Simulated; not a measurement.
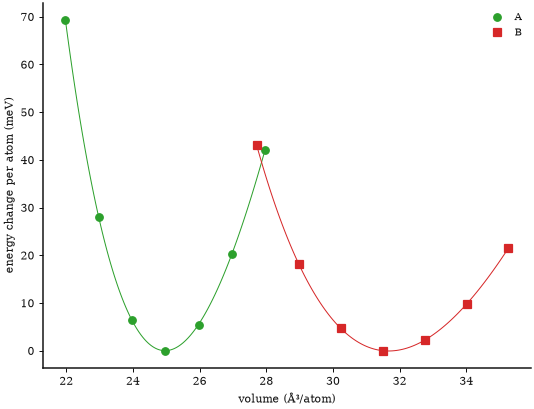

The figure compares two calculations of the energy against volume, each curve from its own zero. The first is for In, space group P6/mmm (No. 191).

The cell holds 3 atoms.

How it was computed, with an electronic-structure code: plane-wave DFT, scalar-relativistic PAW made under PBE with cores redone for the functional, no dispersion; the given relaxed cell is scaled uniformly, energy at zero smearing counts from the unscaled cell, pressure at the given Fermi-Dirac smearing is positive in compression. Level: LDA, no spin polarisation.

| setting | value |
| --- | --- |
| wave cutoff | 420 eV |
| smearing width | 0.1 eV |
| k mesh | 8×8×11 |

In the second, the level changes from LDA to BLYP, each curve being scaled from that level's own relaxed cell. The second calculation uses k mesh 8×8×10.

Which of A and B is the second calculation, and what did the change do?

B. The equilibrium volume rises from 24.96 to 31.67 Å³/atom (+27 %) and the bulk modulus falls from 47.4 to 21.2 GPa (−55 %). As usual, the local density approximation binds more tightly than this gradient-corrected functional.

V0 and the bulk modulus come from third-order Birch–Murnaghan fits.

Run times: 14 timed runs behind this (inputs of 3 atoms) took 2 to 4.2 s of wall time each (median 3 s), on 2 threads of Arm Neoverse V2 (where recorded). Some hosts were shared, and the program was a development build.
